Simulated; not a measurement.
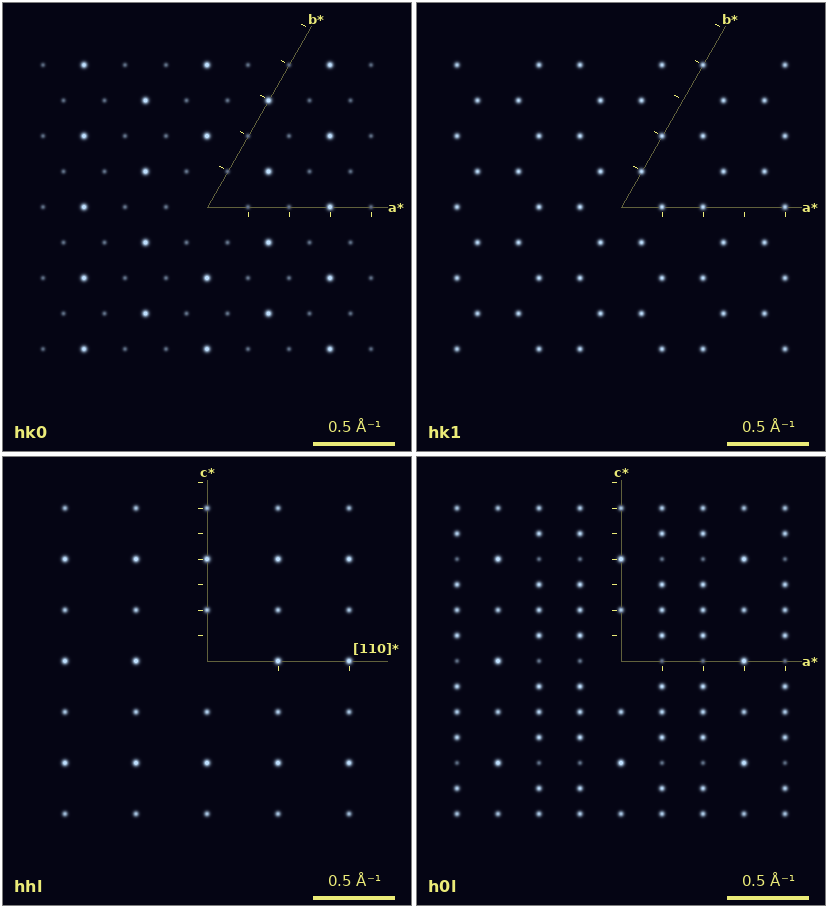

Four undistorted layers of reciprocal space, calculated for a single crystal (neutrons, kinematic |F|², B = 0.5 Å²). Tick marks count the reciprocal lattice steps of the conventional cell along each axis.

Read the reciprocal cell and give the direct cell.

Answer. a* = 0.255, b* = 0.255, c* = 0.159 Å⁻¹, γ* = 60°; the cell is hexagonal with a = 4.52 Å, c = 6.31 Å (hexagonal axes).

Which reflection conditions do the layers show?

Answer. Reflections are present only under these conditions. hkl: no condition; hk0: no condition; h0l: no condition; hhl: l = 2n; 00l: l = 2n. The lattice is primitive (P). Further gaps, such as 3 0 1, 0 3 1, 3 0 3, come from atoms on special positions, not from the group's general conditions.

Which space groups fit?

Answer. The intensities have Laue symmetry 6/mmm (the hk0 layer shows 6mm, hk1 shows 6mm). With these conditions the candidates are P6_3mc (No. 186), P-62c (No. 190), P6_3/mmc (No. 194). Diffraction geometry alone does not choose among them; the structure has P6_3/mmc. The compound is ThS. Structure: the input geometry of an electronic-structure calculation (not necessarily at equilibrium); the starting structure was generated, so it need not be a known form of this composition.

Run time: a run of the PBEsol single point behind this (4 atoms in its input) took 1.5 s (wall time) on 4 threads of Arm Neoverse V2. Command: `dft run input.yaml --threads 4 --pin off --max-ram 4096MiB --backend cpu --events-out ev --progress --plain --runs-dir out`. The host was shared, so the time is rough. The program was a development build.
